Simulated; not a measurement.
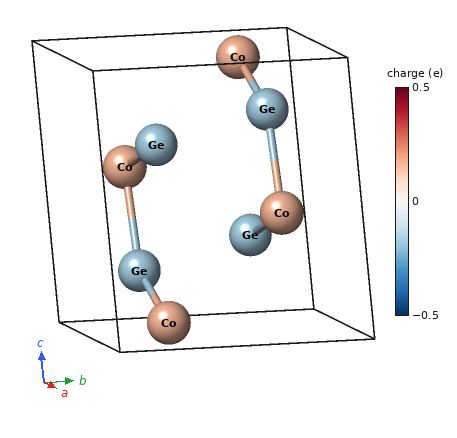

Structure drawing (ball-and-stick), viewed slightly off an axis. The wireframe shows the cell (the run's own, in a reduced setting). The atoms of this CoGe cell are coloured by their Bader charge.

Results below were computed with an electronic-structure code, DFT, PAW plane waves, PBE; the settings were 420 eV cutoff, k-points about 0.34 Å⁻¹ apart, Fermi-Dirac smearing of 0.1 eV, collinear spins. The state is antiferromagnetic. The pressure of the cell is -13 GPa.

Q: Who donates electrons here and who accepts them?

A: Most positive: Co; most negative: Ge. Charges: about Co +0.2 e; Ge -0.2 e. Little charge moves, as in a metallic or covalent solid.

Note that this is a generated cell, made by putting these elements into a known structure type (the compound may or may not exist in this form), and that it hasn't been relaxed. It was run through an electronic-structure code as a DFT input.

At this level of theory the cell isn't at rest (stretched, at -13 GPa), so its distances can differ from those at equilibrium, the more so the softer the solid, and its magnetic state may change on relaxation.

Run time: the run behind this (8 atoms in its input) took 3.4 min on one thread (processor not recorded). The program was a development build.
